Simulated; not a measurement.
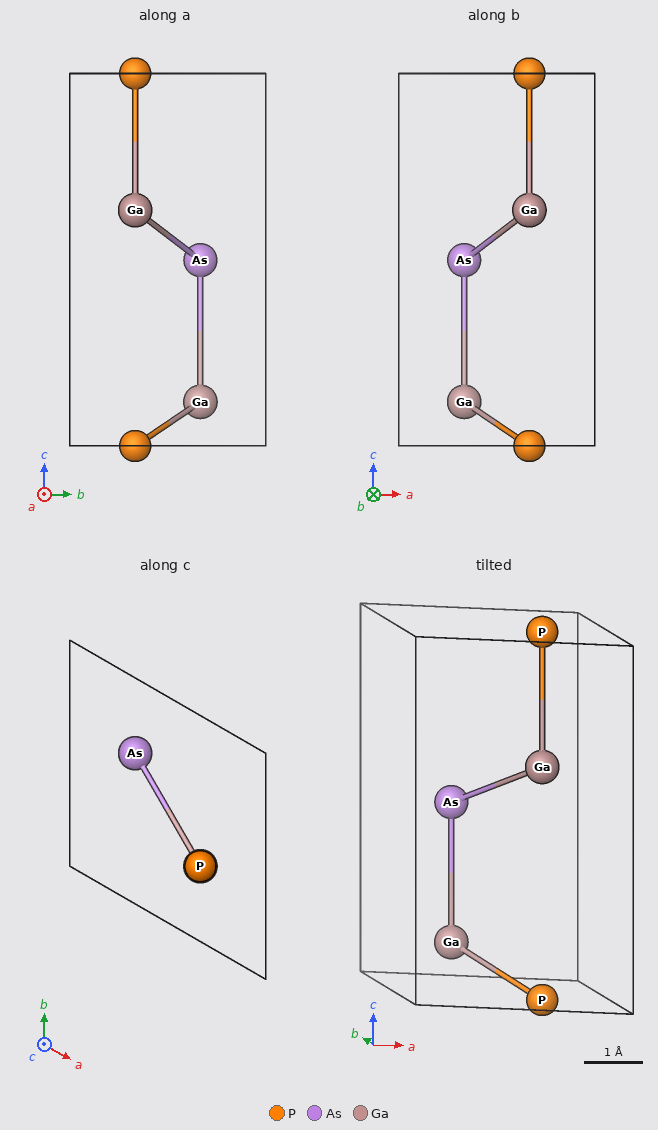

A ball-and-stick rendering, viewed along the a axis, along the b axis, along the c axis and slightly off an axis. The parallelepiped is the conventional unit cell.

Lattice parameters: a = 3.9184 Å, b = 3.9184 Å, c = 6.4588 Å, α = 90.000°, β = 90.000°, γ = 120.000°.

> Express the structure as a CIF with its space group and independent sites, with free fractional coordinates to two decimals.

```cif
data_structure
_symmetry_space_group_name_H-M 'P 3 m 1'
_symmetry_Int_Tables_number 156
_cell_length_a 3.9184
_cell_length_b 3.9184
_cell_length_c 6.4588
_cell_angle_alpha 90.000
_cell_angle_beta 90.000
_cell_angle_gamma 120.000
_cell_volume 85.88
loop_
_atom_site_label
_atom_site_type_symbol
_atom_site_symmetry_multiplicity
_atom_site_Wyckoff_symbol
_atom_site_fract_x
_atom_site_fract_y
_atom_site_fract_z
_atom_site_occupancy
P1 P 1 c 0.6667 0.3333 0.00 1
As1 As 1 b 0.3333 0.6667 0.50 1
Ga1 Ga 1 c 0.6667 0.3333 0.63 1
Ga2 Ga 1 b 0.3333 0.6667 0.12 1
```

The structure comes from a structure type filled with these elements by a generator (whether the compound takes this form wasn't checked). Earlier steps of the study may have refined or changed the cell and positions. An electronic-structure calculation with the program was run on it.

The run behind this (4 atoms in its input) took 5.9 min of wall time on 2 threads of Arm Neoverse V2, with a peak memory of 1 GiB. Command: `dft run input.yaml --threads 2 --pin off --max-ram 3686MiB --backend cpu --events-out ev --progress --plain --runs-dir out`. The host was shared, and the program was a development build.
